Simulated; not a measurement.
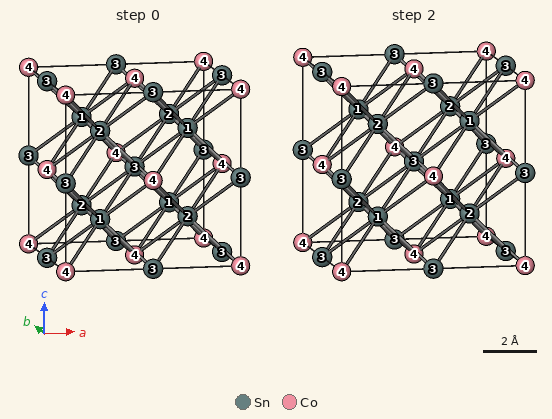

The structure of a crystal of CoSn3 (built on the BiF3 (D0_3) type) (coarse preliminary run) before (left) and after (right) a relaxation, at one scale.

A ball-and-stick model of the conventional cell (4 times the calculation's cell), seen slightly off an axis. Lengths and directions refer to the drawn axes.

All numbers below come from DFT PBE, scalar-relativistic, plane waves, PAW.

The input:
```yaml
crystal:
  lattice:
    - [0.0, 3.3777643824, 3.3777643824]
    - [3.3777643824, 0.0, 3.3777643824]
    - [3.3777643824, 3.3777643824, 0.0]
  atoms:
    - { symbol: Sn, position: [0.25, 0.25, 0.25] }
    - { symbol: Sn, position: [0.75, 0.75, 0.75] }
    - { symbol: Sn, position: [0.5, 0.5, 0.5] }
    - { symbol: Co, position: [0.0, 0.0, 0.0], spin: 0.82 }
basis:
  ecutwfc: 420
kpoints:
  mp_grid: { grid: [6, 6, 6] }
hamiltonian:
  xc: pbe
scf:
  occupations: { method: gaussian, width: 0.1 }
output:
  forces: true
  stress: true
  eigenvalues: true
  populations: true
magnetization:
  spin_polarized: true
relax:
  adjacent_minimum: "off"
  f_tol: 0.05
  max_steps: 80
  cell: { stress_tol: 0.5 }
```

Run as
```bash
dft run input.yaml --threads 1 --pin off --max-ram 2560MiB --backend cpu --events-out ev --progress --plain --runs-dir out
```

What changed between the two?

No atom moves by more than 0.005 Å relative to the cell. Cell: a = b = c 6.756 → 7.085 Å (+4.9 %). Volume +15.3 %. Near-neighbour distances that change, for instance: Sn1–Sn3 2.925 → 3.068 Å, Sn1–Co4 2.925 → 3.068 Å. The space group stays Fm-3m (No. 225). Over 1 accepted move (2 points after the start) the energy falls by 0.415 eV per cell of the calculation. All forces vanish by symmetry, so only the cell relaxes. The pressure goes from 12.76 to 0.37 GPa. The SCF was repeated once at an unchanged geometry on a basis and grid sized afresh for the cell, which shifted the energy by 7.8 meV per cell of the calculation at most.

Time and hardware: a run of the PBE cell relaxation behind this (4 atoms in its input) took 70 s (wall time) on one thread of AMD EPYC (Zen 3), with a peak memory of 0.47 GiB. The host was shared with other jobs. The program was a development build.
